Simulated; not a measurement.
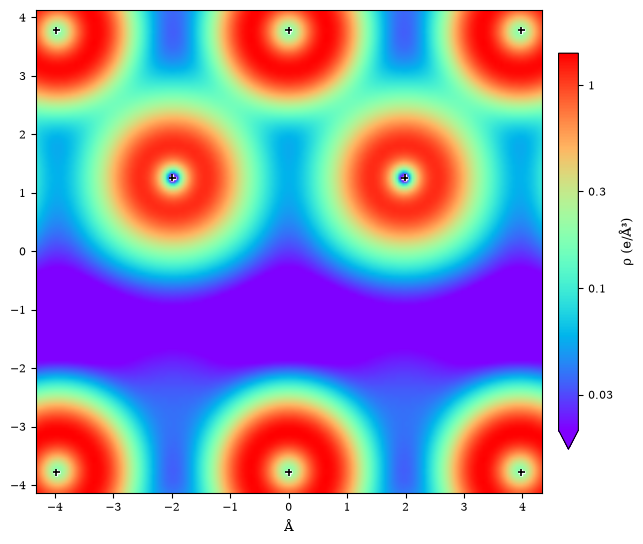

The valence charge density (pseudo) on a plane through atoms (crosses mark nuclei in the plane).

These are results of DFT PBE, scalar-relativistic, plane waves, PAW, not measurements.

Candidates:
A. Ga, a = 2.82 Å, b = 2.82 Å, c = 28.42 Å, α = 90.00°, β = 90.00°, γ = 120.00°. A structure generated by program, which may or may not match a known phase.
B. BaS, a = 4.37 Å, b = 4.37 Å, c = 3.98 Å, α = 90.00°, β = 90.00°, γ = 120.00°. Space group P-6m2; a structure generated by program, which may or may not match a known phase.
C. Pd, a = 4.28 Å, b = 4.28 Å, c = 23.80 Å, α = 90.00°, β = 90.00°, γ = 120.00°. A structure generated by program, which may or may not match a known phase.

Q: Which candidate gave the map?

A: Candidate B: BaS on the (110) plane of the conventional cell, which holds Ba and S. Ba–S (3.21 Å): ρ at the midpoint is about 0.15 e/Å³.

Cost: 3 timed runs behind this (PBE cell relaxation; inputs of 2 atoms) took 14 to 77 s of wall time each, on one thread of Arm Neoverse V2. The hosts were shared, so the times are rough. The program was a development build.
